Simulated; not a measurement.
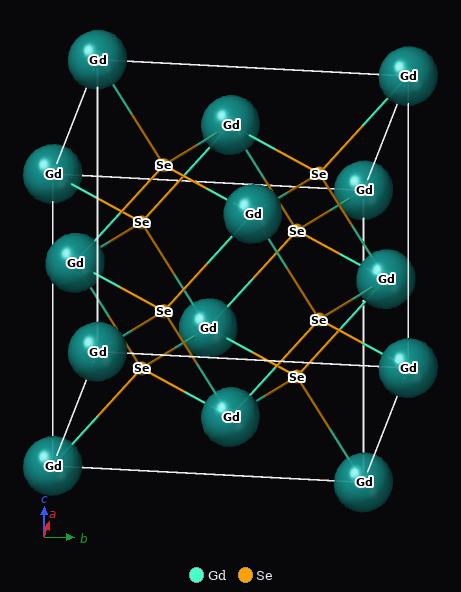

The picture shows: GdSe2. Isosurfaces of the spin density at +1.5 (teal) and −1.5 e/Å³ (pink), seen at an oblique angle. Sticks mark near contacts.

Space group Fm-3m; started from the fluorite prototype, which need not be the ambient phase; changed on purpose from its base cell (volume × 1.040); computed pressure about −2 GPa in this cell; Hubbard U of 6 eV on Gd f only; spin-polarised.

The calculation used DFT PBE+U, scalar-relativistic, plane waves, PAW.

Core electrons are frozen (PAW), and the valence fields are smoothed inside the atomic spheres.

Question: Which atoms carry the moments, and with what signs?

Answer: The spin density sits on Gd: +7.0 μB (×4) in one cell of 12 atoms, with smaller moments on other sites: Se (up to −0.06 μB): parallel moments, as they must be, since the calculation's own cell holds one magnetic site. The cell of the calculation (3 atoms) carries 7.0 μB of net spin moment. Only one sign reaches the isovalue.

The PBE+U single point behind this (3 atoms in its input) needed 13 s (wall time) on 2 threads of Arm Neoverse V2, with a peak memory of 0.52 GiB. The host was shared, so the time is rough. The program was a development build.
